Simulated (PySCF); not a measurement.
**C2H3O4 (SMILES O=C(O)[C@H]([O-])O) (charge −1): density, localisation and related maps**

The calculation's input:

```
{"job": {"kind": "sp", "xc": "wB97X", "basis": "ma-def2-TZVP", "d3": "d3bj", "grid": 2}, "charge": -1, "multiplicity": 1}
O     -0.072573    -1.496402    -0.470042
C      0.394901    -0.481496     0.001299
O      1.629121    -0.514638     0.571498
C     -0.302940     0.888436     0.165763
O     -1.077621     0.817701     1.210215
O     -0.987922     1.176586    -1.082180
H      1.893799    -1.445429     0.539461
H     -1.828752     0.718427    -0.953322
H      0.510497     1.671167     0.182244
```

Launched as:

```sh
OMP_NUM_THREADS=1 python redox_run.py task.json out
```

Geometry: PBE0-D3(BJ)/ma-def2-SVP.

These are results of DFT single point, gas phase, functional wB97X (PySCF), not measurements.

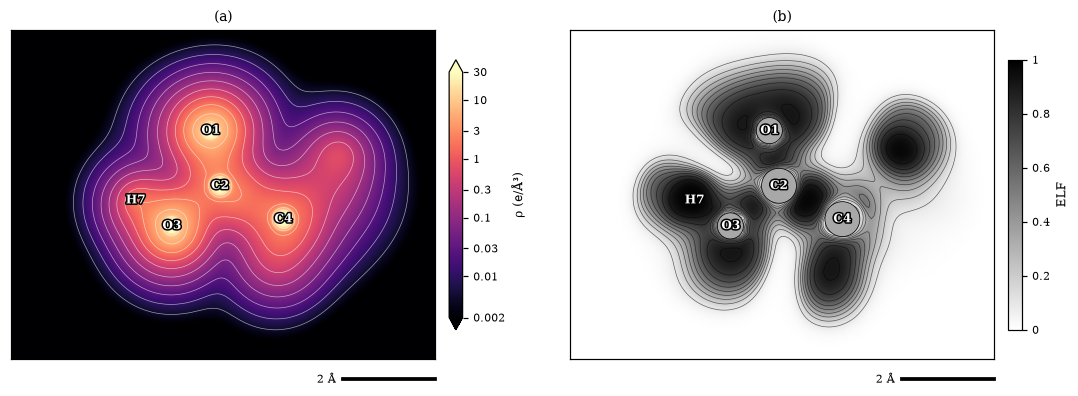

Figure 1. (a) electron density; (b) electron localisation function on the plane of atoms O3, C2 and C4. Grey discs cover the atomic cores in the ELF map.

What does the map show?

- Atoms in the plane: O, C and H.
- C–O (1.21 Å): ρ is about 3.4 e/Å³ halfway; the ELF peaks at about 0.85 between the atoms (a multiple bond).
- C–C (1.55 Å): ρ at the midpoint is about 1.7 e/Å³; the ELF peaks at about 1 between the atoms (localised, covalent bonding).
- O–H (0.97 Å): ρ is about 3.8 e/Å³ halfway; the ELF climbs to about 1 towards the hydrogen, as it does in any bond to H: an ordinary covalent bond to hydrogen.
- C–O (1.36 Å): ρ is about 2.4 e/Å³ halfway, with its minimum of 2 e/Å³ about 0.5 Å from C; the ELF peaks at about 0.90 between the atoms, as expected for a polar covalent bond.
- The ELF also peaks beside O3 and O1, away from the bonds: lone-pair regions.

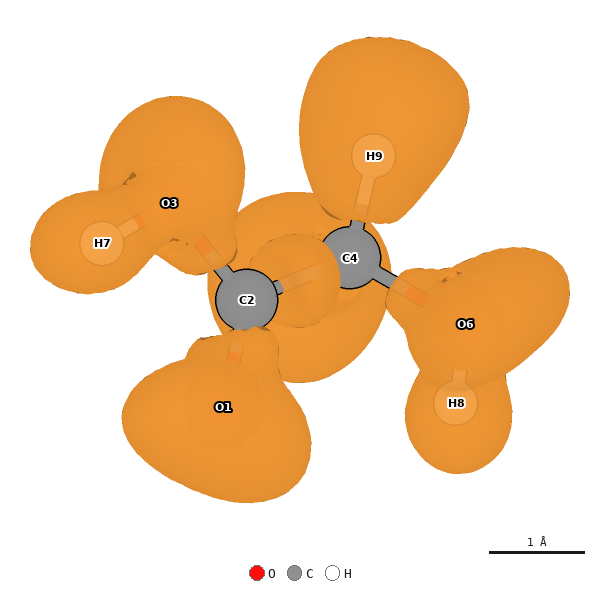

Figure 2. Isosurface of the ELF at 0.75 (orange), seen at a tilt. Core shells and regions of very low density are left out.

Describe the localisation domains.

The surface consists of one region between bonded C–C atoms (shared pairs), one region around a hydrogen nucleus, two regions on O in which the atom's valence shell and bonds are merged and two joined regions spread over several atoms (H, O), in which their bonds and any lone pairs are merged.

The PySCF run behind this (9 atoms in its input) took 11 s of wall time on one thread of Arm Neoverse V2, with a peak memory of 0.96 GiB. The host was shared with other jobs.
